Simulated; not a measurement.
## Geometry relaxation of TiSi

TiSi (2 atoms in the cell), computed with DFT PBE, scalar-relativistic, plane waves, PAW, no spin polarisation.

The structure was made by a generator, so it may or may not be a known phase. Figures and captions count atoms from 1; the log counts them from 0 in places.

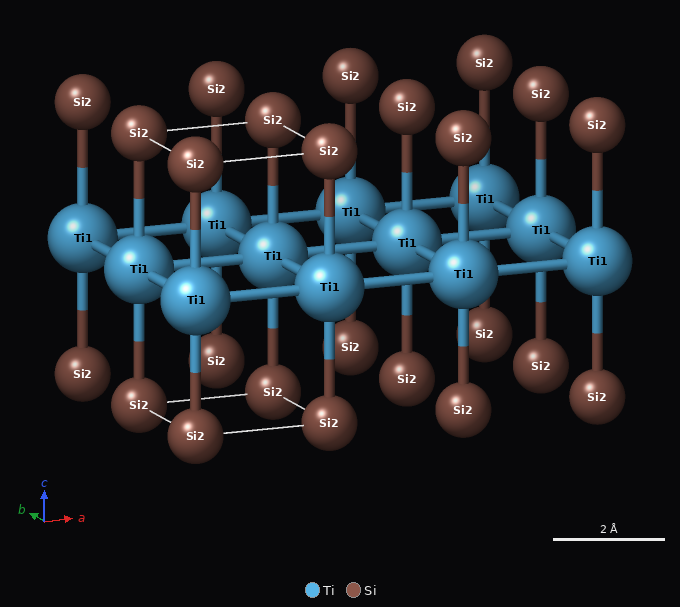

The starting structure (ball-and-stick view of the cell of the calculation, repeated 3 × 2 × 1, seen slightly off an axis; atoms are numbered from 1 in the order of the input). An atom can appear more than once, as a periodic image.

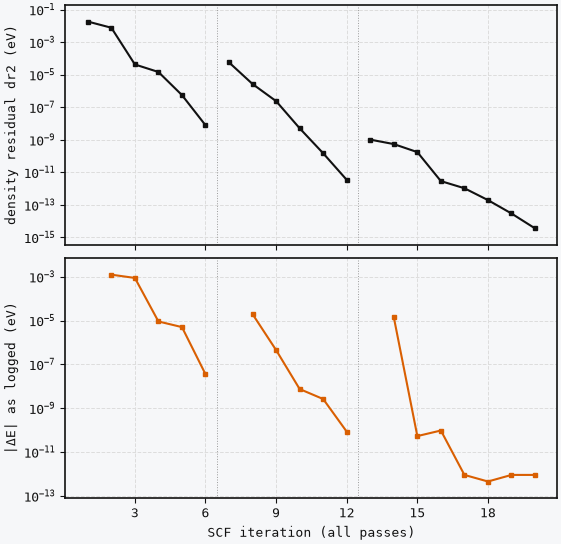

Convergence of the self-consistent field: density residual dr2 and size of the energy change against the SCF iteration. The dotted lines part the SCF passes of the relaxation: geometry steps, rejected trials and re-solves on a re-selected basis. The passes take 6, 6 and 8 iterations.

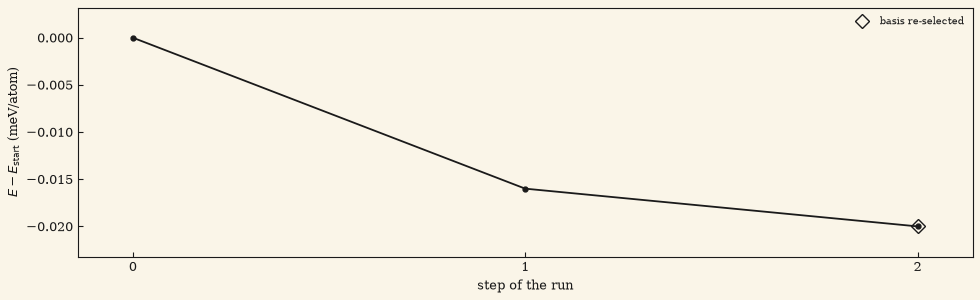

Progress of the relaxation, step by step (the first geometry is step 0 here and step 1 in the log). Over 1 geometry step the energy falls by next to nothing (0.0 meV per atom). All forces vanish by symmetry, so only the cell relaxes. The pressure goes from 0.14 to 0.01 GPa. No atom moves by more than 0.005 Å relative to the cell. The volume changes by +0.2 %, with a = b 2.632 → 2.634 Å (+0.1 %), c stays at 5.059 Å. The space group stays P4/mmm (No. 123). A last SCF at the same geometry on a re-selected plane-wave basis shifts the energy by next to nothing (0.0 meV per atom). (Atoms are counted from 1 in the order of the input.)

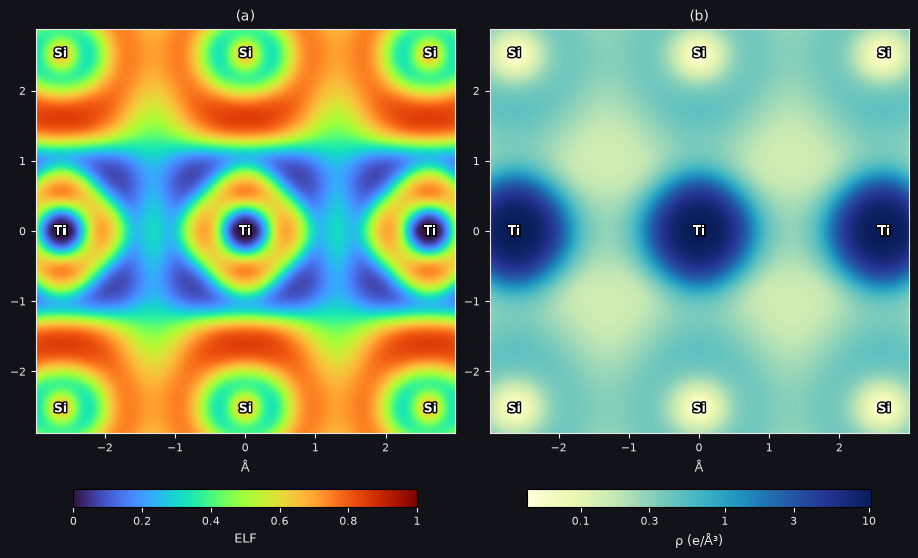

(a) electron localisation function; (b) valence pseudo-density on the (010) plane of the conventional cell. Ti–Si (2.53 Å): ρ is about 0.37 e/Å³ halfway; the ELF is about 0.55 at the midpoint. Ti–Ti (2.63 Å): ρ at the midpoint is about 0.28 e/Å³; the ELF is about 0.30 at the midpoint; no localised pair between them. Away from the nuclei the density in this plane falls to 0.14 e/Å³ at its lowest. The strong features right at Ti lie inside the PAW spheres (semicore, d or f shells) and say nothing about bonding. The fields are those of the smooth PAW valence density.

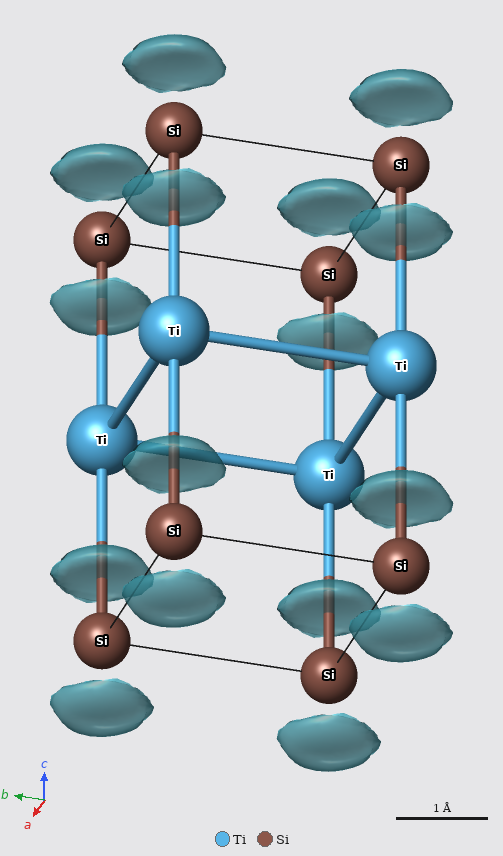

Isosurface of the electron localisation function at 0.8 (cyan), seen at an oblique angle. Only the valence region is drawn (cores and ρ < 0.01 e/Å³ removed). Sticks mark near contacts. The outline is the cell set on symmetry axes. Values along some short contacts: Ti–Si (2.53 Å): the ELF is about 0.55 at the midpoint. Ti–Ti (2.63 Å): the ELF is about 0.30 at the midpoint; no localised pair between them.

The input that produced these results follows, with the program's output.

### Input file
```yaml
crystal:
  lattice:
    - [2.6319733916, 0.0, 0.0]
    - [0.0, 2.6319733916, 0.0]
    - [0.0, 0.0, 5.0588345159]
  atoms:
    - { symbol: Ti, position: [0.0, 0.0, 0.5] }
    - { symbol: Si, position: [0.0, 0.0, 0.0] }
basis:
  ecutwfc: 420
kpoints:
  mp_grid: { grid: [20, 20, 12] }
hamiltonian:
  xc: pbe
scf:
  occupations: { method: gaussian, width: 0.1 }
output:
  forces: true
  stress: true
  eigenvalues: true
  write_density: true
  write_potential: true
  elf: true
  volumetric_format: npy
relax:
  adjacent_minimum: "off"
  f_tol: 0.01
  max_steps: 80
  cell: { stress_tol: 0.05 }
```

Launch command:
```bash
dft run input.yaml --threads 1 --pin off --max-ram 2560MiB --backend cpu --events-out ev --progress --plain --runs-dir out
```

### The program's output
```
Engine: dft, x86_64-unknown-linux-gnu
Pseudopotentials: kind: paw
Pseudopotential: Ti, paw, valence charge 12, recommended cutoff 420 eV (normal), Ti.paw
Pseudopotential: Si, paw, valence charge 4, recommended cutoff 420 eV (normal), Si.paw
Functional definition: PBE
  parameter kappa = 0.804
  parameter beta = 0.06672455060314922
  exchange = pbe_x(kappa = kappa, mu = beta*pi^2/3)
  correlation = pbe_c(beta = beta)
Crystal: 2 atoms, lattice volume = 35.044 Å³
Basis set: ecut = 420 eV, 685 PW (Γ), exchange–correlation on 36×36×72 points (8 copies of the dense FFT grid, shifted against one another)
Bands: 12, of which v1, the nominal top of the filled ones, is band 8 counted from 1 (7 counted from 0)
Symmetry: 16 space group operations
Space group: P4/mmm (ITA 123), of the structure as read, at distance tolerance 3.3e-5 Å
k-points: 462 of 4800
Non-local potential: Ti, projectors of the file, l = 0: 3, l = 1: 2, l = 2: 3, l = 3: 1
Non-local potential: Si, projectors of the file, l = 0: 2, l = 1: 2, l = 2: 2
PAW form: soft (Blöchl's): semilocal exchange-correlation on the pseudo side does not see the compensation charge
PAW one-centre angular grid: Ti, 590 points (default); XC on 64 Gauss nodes
PAW one-centre angular grid: Si, 110 points (default); XC on 64 Gauss nodes
Initial density: superposition of atomic densities (neutral atoms: chi_scale 0, normalization atom), corrected by the library's trained network
Initial wavefunctions: pseudopotential atomic-orbital guess
Functional: x = pbe(κ = 0.804, μ = 0.2195149727645171), c = pbe(β = 0.06672455060314922)
SCF iter   1: F=—  HF=-3134.533532 eV  |F-HF|=—  |Δ(HF+E_count)|=         —  Δρ=8.10e-3  dr2=1.86e-2  ethr=1.77e-3  ⟨swp⟩=5.0  Hψ=30795  notcnv=0
preconditioner: auto → none  [metal: Δε(μ)=0.001 eV  Ē_g=5.224 eV  σ=0.100 eV  W_gap=0.00  n_scr=6 (ndim 8)  ℏωp=17.7 eV  f_vac=0.000  D(μ)=1.37/eV (n_scr^D=8)  sad-step TF]
SCF iter   2: F=—  HF=-3134.532289 eV  |F-HF|=—  |Δ(HF+E_count)|=   1.24e-3  Δρ=4.81e-3  dr2=7.75e-3  ethr=1.16e-4  ⟨swp⟩=1.0  Hψ=9240  notcnv=0
SCF iter   3: F=—  HF=-3134.531409 eV  |F-HF|=—  |Δ(HF+E_count)|=   8.80e-4  Δρ=4.39e-4  dr2=4.29e-5  ethr=4.84e-5  ⟨swp⟩=1.7  Hψ=6154  notcnv=0
SCF iter   4: F=—  HF=-3134.531400 eV  |F-HF|=—  |Δ(HF+E_count)|=   9.10e-6  Δρ=1.95e-4  dr2=1.48e-5  ethr=2.68e-7  ⟨swp⟩=2.1  Hψ=9261  notcnv=0
SCF iter   5: F=—  HF=-3134.531395 eV  |F-HF|=—  |Δ(HF+E_count)|=   5.03e-6  Δρ=2.98e-5  dr2=5.63e-7  ethr=9.27e-8  ⟨swp⟩=2.4  Hψ=9001  notcnv=0
SCF iter   6: F=-3134.531395 eV  HF=-3134.531395 eV  |F-HF|=3.16e-9  |Δ(HF+E_count)|=   3.58e-8  Δρ=6.69e-6  dr2=7.90e-9  ethr=6.25e-10  ⟨swp⟩=7.9  Hψ=31586  notcnv=0
SCF 1 converged in 6 iterations: F = -3134.531395 eV  dr2 = 7.90e-9
  greatest PAW one-centre occupation: 0.999 electrons in one spin orbital (limit 2), on the Ti atom at site 0 (counted from 0), in its partial waves of l = 0
relax step   1: F+E_penalty+E_count = -3134.53139480 eV  Δ(F+E_penalty+E_count) = +0.000e0 eV  max|allowed force component| = 2.111e-31 eV/Å  Δτ_max = 0.0000 Å  P = +0.140 GPa  Ω = 35.044 Å³  (6 SCF iters, dr2 threshold 1.00e-7 eV, accepted)
Crystal: 2 atoms, lattice volume = 35.103 Å³
Initial density: handed on by an earlier stage of this run
Initial wavefunctions: those handed on with the density
iter 1 solved again at ethr=3.62e-7 eV; its pass at ethr=3.10e-3 eV (dr2=5.79e-5 eV) is discarded
SCF iter   1: F=—  HF=-3134.531447 eV  |F-HF|=—  |Δ(HF+E_count)|=         —  Δρ=2.26e-4  dr2=5.72e-5  ethr=3.62e-7  ⟨swp⟩=2.2  Hψ=35704  notcnv=0
preconditioner: auto → none  [metal: Δε(μ)=0.005 eV  Ē_g=5.255 eV  σ=0.100 eV  W_gap=0.03  n_scr=6 (ndim 8)  ℏωp=17.7 eV  f_vac=0.000  D(μ)=1.45/eV (n_scr^D=16)]
SCF iter   2: F=—  HF=-3134.531427 eV  |F-HF|=—  |Δ(HF+E_count)|=   1.96e-5  Δρ=7.60e-5  dr2=2.69e-6  ethr=3.58e-7  ⟨swp⟩=1.0  Hψ=5562  notcnv=0
SCF iter   3: F=—  HF=-3134.531427 eV  |F-HF|=—  |Δ(HF+E_count)|=   4.50e-7  Δρ=2.00e-5  dr2=2.39e-7  ethr=1.68e-8  ⟨swp⟩=2.3  Hψ=6924  notcnv=0
iter 4 did not close the SCF: its close was put off for the readings that it lacked (scf_convergence_deferred on its scf_iter line)
SCF iter   4: F=-3134.531427 eV  HF=-3134.531427 eV  |F-HF|=1.94e-9  |Δ(HF+E_count)|=   7.52e-9  Δρ=5.10e-6  dr2=5.14e-9  ethr=1.49e-9  ⟨swp⟩=2.0  Hψ=6303  notcnv=0
iter 5 did not close the SCF: its close was put off for the readings that it lacked (scf_convergence_deferred on its scf_iter line)
SCF iter   5: F=-3134.531427 eV  HF=-3134.531427 eV  |F-HF|=2.55e-11  |Δ(HF+E_count)|=   2.63e-9  Δρ=8.64e-7  dr2=1.49e-10  ethr=3.21e-11  ⟨swp⟩=2.2  Hψ=7806  notcnv=0
SCF iter   6: F=-3134.531427 eV  HF=-3134.531427 eV  |F-HF|=1.82e-12  |Δ(HF+E_count)|=  8.55e-11  Δρ=9.11e-8  dr2=3.47e-12  ethr=1.00e-12  ⟨swp⟩=3.4  Hψ=22923  notcnv=0
the search or the solves at the SCF's close seem to have found levels that the self-consistency loop had missed (the run counts 1). By its estimate they hold under 1e-12 electrons; where the run keeps them, the occupations were computed again with them
SCF 2 converged in 6 iterations: F = -3134.531427 eV  dr2 = 3.47e-12
relax step   2: F+E_penalty+E_count = -3134.53142668 eV  Δ(F+E_penalty+E_count) = -3.188e-5 eV  max|allowed force component| = 0.000e0 eV/Å  Δτ_max = 0.0000 Å  P = +0.009 GPa  Ω = 35.103 Å³  energy of the carried Pulay correction = -7.705e-6 eV  (6 SCF iters, dr2 threshold 1.03e-7 eV, accepted)
Initial wavefunctions: pseudopotential atomic-orbital guess (no wavefunctions were taken with the density)
iter 1 solved again at ethr=9.03e-8 eV; its pass at ethr=3.10e-3 eV (dr2=1.45e-5 eV) is discarded
SCF iter   1: F=—  HF=-3134.531449 eV  |F-HF|=—  |Δ(HF+E_count)|=         —  Δρ=2.55e-6  dr2=1.03e-9  ethr=9.03e-8  ⟨swp⟩=2.8  Hψ=45042  notcnv=0
eigensolver tolerance schedule: the retry pair's looser diagonalisation over-reported the residual by 14083.21 of it (diagonalisation noise at 0.70 of the residual, at the tolerance the schedule requests for it); recorded, not acted on — ethr = c·dr2/N_el stays at c = 1.0e-1
preconditioner: auto → none  [metal: Δε(μ)=0.005 eV  Ē_g=5.253 eV  σ=0.100 eV  W_gap=0.03  n_scr=6 (ndim 8)  ℏωp=17.7 eV  f_vac=0.000  D(μ)=1.44/eV (n_scr^D=16)]
SCF iter   2: F=—  HF=-3134.531435 eV  |F-HF|=—  |Δ(HF+E_count)|=   1.42e-5  Δρ=1.45e-6  dr2=5.48e-10  ethr=6.41e-12  ⟨swp⟩=3.0  Hψ=10849  notcnv=0
SCF iter   3: F=—  HF=-3134.531435 eV  |F-HF|=—  |Δ(HF+E_count)|=  5.37e-11  Δρ=9.78e-7  dr2=1.76e-10  ethr=3.42e-12  ⟨swp⟩=1.0  Hψ=5544  notcnv=0
iter 4 did not close the SCF: its close was put off for the readings that it lacked (scf_convergence_deferred on its scf_iter line)
SCF iter   4: F=-3134.531435 eV  HF=-3134.531435 eV  |F-HF|=9.09e-13  |Δ(HF+E_count)|=  9.64e-11  Δρ=1.10e-7  dr2=2.91e-12  ethr=1.10e-12  ⟨swp⟩=2.6  Hψ=7574  notcnv=0
iter 5 did not close the SCF: its close was put off for the readings that it lacked (scf_convergence_deferred on its scf_iter line)
SCF iter   5: F=-3134.531435 eV  HF=-3134.531435 eV  |F-HF|=4.55e-13  |Δ(HF+E_count)|=  9.09e-13  Δρ=5.22e-8  dr2=1.06e-12  ethr=1.00e-12  ⟨swp⟩=1.0  Hψ=5544  notcnv=0
iter 6 did not close the SCF: its close was put off for the readings that it lacked (scf_convergence_deferred on its scf_iter line)
SCF iter   6: F=-3134.531435 eV  HF=-3134.531435 eV  |F-HF|=4.55e-13  |Δ(HF+E_count)|=  4.55e-13  Δρ=2.67e-8  dr2=1.98e-13  ethr=1.00e-12  ⟨swp⟩=1.0  Hψ=5544  notcnv=0
iter 7 did not close the SCF: its close was put off for the readings that it lacked (scf_convergence_deferred on its scf_iter line)
SCF iter   7: F=-3134.531435 eV  HF=-3134.531435 eV  |F-HF|=1.36e-12  |Δ(HF+E_count)|=  9.09e-13  Δρ=1.09e-8  dr2=2.97e-14  ethr=1.00e-12  ⟨swp⟩=1.0  Hψ=5544  notcnv=0
SCF iter   8: F=-3134.531435 eV  HF=-3134.531435 eV  |F-HF|=4.55e-13  |Δ(HF+E_count)|=  9.09e-13  Δρ=4.01e-9  dr2=3.61e-15  ethr=1.00e-12  ⟨swp⟩=2.1  Hψ=14719  notcnv=0
SCF 3 converged in 8 iterations: F = -3134.531435 eV  dr2 = 3.61e-15
relax step   3: F+E_penalty+E_count = -3134.53143471 eV  Δ(F+E_penalty+E_count) = -8.028e-6 eV  max|allowed force component| = 6.163e-33 eV/Å  Δτ_max = 0.0000 Å  P = +0.009 GPa  Ω = 35.103 Å³  stress off target by 1.58e-2 GPa  SCF on the basis re-selected at this cell (its energy is not comparable with the rows above)  (8 SCF iters)
basis re-selected at this cell: Δ(F+E_penalty+E_count) = -8.028e-6 eV, ΔP = +0.000 GPa vs the last step (what re-selecting the basis moved, of the pressure what is left beyond the Pulay correction that the steps carried, after the strain that the cell walked since its last selection, with what the two solves' SCF thresholds leave and, on support functions, any second-order correction that the steps lacked; it is no measure of the basis error at this ecutwfc). This SCF's stress stands 1.58e-2 GPa from its target on what of the cell is left free (relax.cell.stress_tol is 5.00e-2 GPa) and its largest allowed force component is 6.16e-33 eV/Å (relax.f_tol is 1.00e-2 eV/Å): within both
SCF converged after 8 iterations
Free energy (F): -3134.531435 eV
Harris-Foulkes:  -3134.531435 eV  (|F-HF|=4.55e-13)
Internal energy: -3134.524225 eV  (E = F + TS)
E sigma→0 (E₀):  -3134.527830 eV
Entropy (-TS):   -0.007210 eV (-3.605 meV/atom)
Fermi energy:    10.363817 eV
--- Per-component energies (eV) ---
  E_band       = -168.654891
  E_kinetic    = 313.763208
  E_local      = -1196.625360  (includes V_loc(G=0)·N_el)
  E_nonlocal   = 35.711434
  E_hartree    = 510.961426
  E_xc         = -152.618331
  E_vxc        = -168.625139  (∫ρ·V_xc dr)
  E_paw        = -1561.077698  (= ΣΔE_a)
  E_vpaw       = -174.802008  (= ΣTr[D̂ρ^β])
  E_aug_tail   = 0.000124  (compensation charges beyond the density's cutoff)
  E_ewald      = -1084.639028
  E_smearing   = -0.007210  (= −TS)
  E_closure    = 0.000000  (closes the sum)
  Σ components = -3134.531435   (vs F -3134.531435, Δ=0.00e0)
--- Forces (eV/Å), atoms counted from 1 ---
  atom   1  Ti    -0.00000000     0.00000000     0.00000000
  atom   2  Si    -0.00000000     0.00000000     0.00000000
  max |Σ_I F_I| component: 3.70e-32 eV/Å
--- Stress (GPa, compression-positive) ---
        0.015774       0.000000       0.000000
        0.000000       0.015774       0.000000
        0.000000       0.000000      -0.003902
  P = ⅓ Tr σ = 0.0092 GPa (0.092 kbar)
--- Band table (eV; the first three rows and the last of 462) ---
  k-point 0: bands = ["-46.0978", "-22.4441", "-21.8991", "-21.8991", "-0.6674", "6.8826", "7.6097", "9.4244", "11.9232", "13.2159", "13.2159", "14.4079"]
  k-point 1: bands = ["-46.0978", "-22.4444", "-21.8991", "-21.8991", "-0.6428", "6.5603", "7.8438", "9.4256", "12.0907", "13.2076", "13.2076", "14.4080"]
  k-point 2: bands = ["-46.0978", "-22.4450", "-21.8991", "-21.8991", "-0.5734", "6.0146", "8.1507", "9.4290", "12.5669", "13.1850", "13.1850", "14.4080"]
  k-point 461: bands = ["-45.8525", "-22.6277", "-22.6277", "-22.2412", "8.0990", "8.0990", "8.3749", "8.8897", "10.2064", "12.3531", "12.3531", "13.3352"]
--- Relaxed structure (2 steps of the walk, 2 accepted, 1 SCFs on fresh bases) ---
  F+E_penalty+E_count = -3134.53143471 eV   max|allowed force component| = 6.163e-33 eV/Å   (the final SCF, on the basis selected at the relaxed cell)
  cell:  # Å, volume = 35.1033 Å³
    - [2.6341472053249606, 1.9362473620817325e-35, 0.0]
    - [1.9362473620817325e-35, 2.6341472053249606, 0.0]
    - [0.0, 0.0, 5.059038739225201]
  atoms:
    - { symbol: Ti, position: [-4.1594813562619125e-48, 1.0398703390654781e-48, 0.5] }
    - { symbol: Si, position: [4.1594813562619125e-48, -1.0398703390654781e-48, 0.0] }
```

### Trajectory as extended XYZ (Å, eV, eV/Å), 3 frames, from step=1 to step=3
```
2
Lattice="2.6320 0.0000 0.0000 0.0000 2.6320 0.0000 0.0000 0.0000 5.0588" Properties=species:S:1:pos:R:3:forces:R:3 step=1 energy=-3134.53139 pressure_GPa=0.14
Ti    0.0000    0.0000    2.5294    0.0000   0.0000   0.0000
Si    0.0000    0.0000    0.0000    0.0000   0.0000   0.0000
2
Lattice="2.6341 0.0000 0.0000 0.0000 2.6341 0.0000 0.0000 0.0000 5.0590" Properties=species:S:1:pos:R:3:forces:R:3 step=2 energy=-3134.53143 pressure_GPa=0.01
Ti    0.0000    0.0000    2.5295    0.0000   0.0000   0.0000
Si    0.0000    0.0000    0.0000    0.0000   0.0000   0.0000
2
Lattice="2.6341 0.0000 0.0000 0.0000 2.6341 0.0000 0.0000 0.0000 5.0590" Properties=species:S:1:pos:R:3:forces:R:3 step=3 energy=-3134.53143 pressure_GPa=0.01
Ti    0.0000    0.0000    2.5295    0.0000   0.0000   0.0000
Si    0.0000    0.0000    0.0000    0.0000   0.0000   0.0000
```

### Summary

```tsv
quantity	value
outcome	converged
space group (tolerance 0.01 Å)	P4/mmm (123)
electrons treated	16
free energy	−3134.5314 eV
Fermi energy	10.364 eV
gap on the k-point mesh	none (metallic)
pressure	0.01 GPa
final volume	35.10 Å³
largest force (length of the vector) at the end	under 0.001 eV/Å
final cell	a = 2.634 Å, b = 2.634 Å, c = 5.059 Å, α = 90.00°, β = 90.00°, γ = 90.00°
hardware	1 thread of AMD EPYC (Zen 3), 189 GiB of memory available, shared host
wall time	62 s
peak memory	0.52 GiB
```
